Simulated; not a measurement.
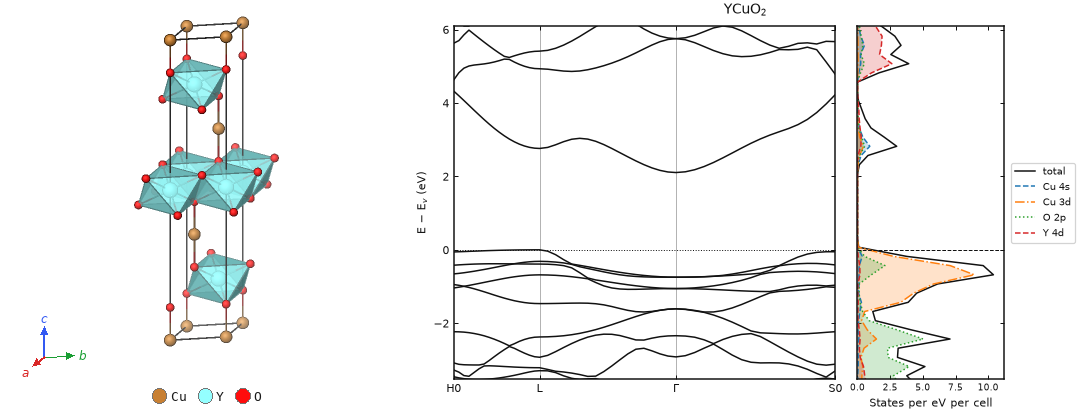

Write a caption that states what the plot shows.

Band structure and density of states of YCuO2, space group R-3m (No. 166), 4 atoms in the cell, beside the structure. Level of theory: DFT with PBE, PAW plane waves, no spin polarisation, 9×9×5 k mesh, 420 eV cutoff, Fermi-Dirac smearing of 0.1 eV. Energies are counted from the top of the valence band. The partial curves are projected on Löwdin-orthogonalised atomic shells.

A semiconductor. The gap along this path is 2.10 eV and indirect, from the valence-band top at L to the conduction-band bottom at Γ; the smallest direct gap is 2.76 eV, at L. The top valence level at L is a single band, not degenerate (spin aside). The top valence band spans 0.7 eV and the lowest conduction band 2.2 eV. The direct gaps are 4.29 eV at S0, 4.38 eV at H0 and 2.76 eV at L.

The structure was built from a prototype or by substitution, so it need not be a known phase. The atoms aren't at rest in this cell (largest force 2.7 eV/Å), so the relaxed material can differ. The cell is at 13 GPa in this functional.

Cost: the run behind this (4 atoms in its input) took 25 s on one thread (processor not recorded). The program was a development build.
